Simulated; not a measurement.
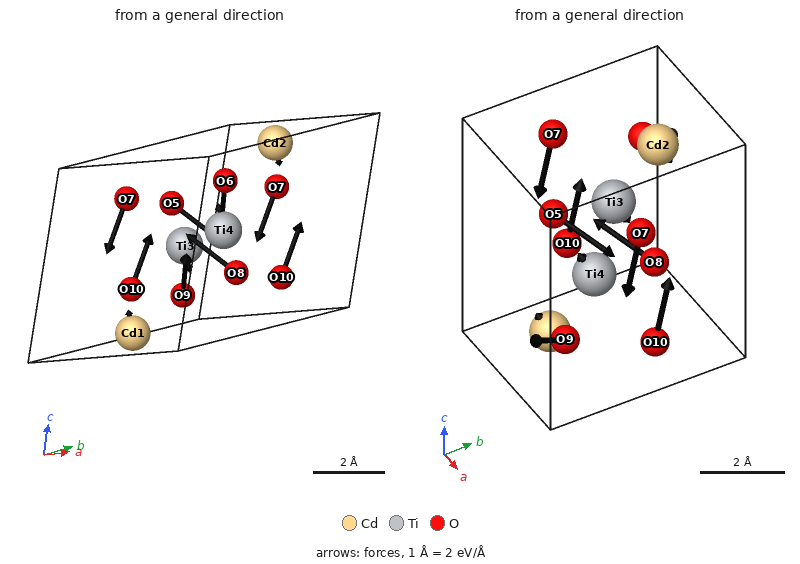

A spheres-only rendering, viewed from two general directions. Atoms at the boundary of the simulation cell (the box) are drawn once for each face, edge or corner they touch. The arrows are the computed forces on the atoms.

System: TiCdO$_{3}$. Electronic-structure method: unnamed code, DFT, PAW plane waves, r2SCAN. Parameters: a cutoff energy of 500 eV, a 6×6×6 grid in reciprocal space, Fermi-Dirac smearing of 0.057 eV, no spin polarisation.

Q: Judging by the arrows, is the geometry relaxed?

A: No. The atoms still feel forces of up to about 3 eV/Å, far above a usual threshold of 0.01 to 0.03 eV/Å.

About the cell: it is a generated cell, made by putting these elements into a known structure type (the compound may or may not exist in this form), and it is unrelaxed. It went into a calculation with the program.

The run behind this (10 atoms in its input) took 1.7 min of wall time on one thread (processor not recorded). The program was a development build.
